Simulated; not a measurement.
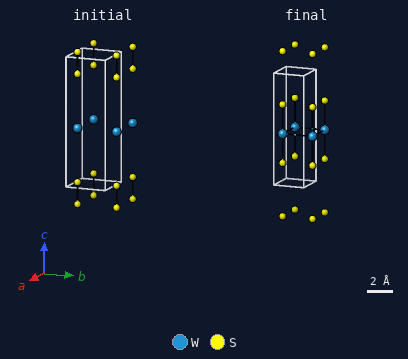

The structure of crystalline WS2 (a generated structure, set up in P4/mmm) (coarse preliminary run) before (left) and after (right) a relaxation, at one scale.

Style: ball-and-stick. Shown: the cell of the calculation, repeated 2 × 2 × 1 with one cell outlined, slightly off an axis.

Level of theory: DFT PBE, scalar-relativistic, plane waves, PAW.

Input
```yaml
crystal:
  lattice:
    - [3.40621514, 0.0, 0.0]
    - [0.0, 3.40621514, 0.0]
    - [0.0, 0.0, 10.75728372]
  atoms:
    - { symbol: W, position: [0.5, 0.5, 0.5] }
    - { symbol: S, position: [0.5, 0.5, 0.91552355] }
    - { symbol: S, position: [0.5, 0.5, 0.08447645] }
basis:
  ecutwfc: 420
kpoints:
  mp_grid: { grid: [6, 6, 2] }
hamiltonian:
  xc: pbe
scf:
  occupations: { method: gaussian, width: 0.1 }
  lower_state_search: "off"
output:
  forces: true
  stress: true
  eigenvalues: true
relax:
  adjacent_minimum: "off"
  f_tol: 0.04
  max_steps: 70
  cell: { stress_tol: 0.4 }
```

Run as
```bash
dft run input.yaml --threads 1 --pin off --max-ram 2048MiB --backend cpu --events-out ev --progress --plain --runs-dir out
```

Question: Describe what moved and what it gained.

Answer: The largest moves relative to the cell, 1.42 Å, are those of S2 and S3. S2 goes along −c. W stays in place. The drawn cell changes as follows: a = b 3.406 → 2.602 Å (−23.6 %), c 10.757 → 9.237 Å (−14.1 %); the volume changes by −49.9 %. Among the contacts that change: S2–S3 1.817 → 4.399 Å, W1–S2 4.470 → 2.419 Å, S2–S2 3.406 → 2.602 Å, W1–W1 3.406 → 2.602 Å. New near contacts form: W1–S2 (4.47 → 2.42 Å), W1–S3 (4.47 → 2.42 Å). Near contacts open: S2–S3 (1.82 → 4.40 Å). The space group stays P4/mmm (No. 123). The energy falls by 6.222 eV per cell of the calculation in 21 accepted moves (22 points after the start). The largest force component goes from 3.1 to 0.01 eV/Å. The pressure goes from −6.20 to 0.08 GPa. At 1 point the geometry stayed and the basis and grid were re-selected for the new cell (energy shift of 1.7 meV per cell of the calculation at most each time).

Cost: the PBE cell relaxation behind this (3 atoms in its input) took 64 s (wall time) on one thread of Arm Neoverse V1, with a peak memory of 0.36 GiB. The host was shared with other jobs. The program was a development build.
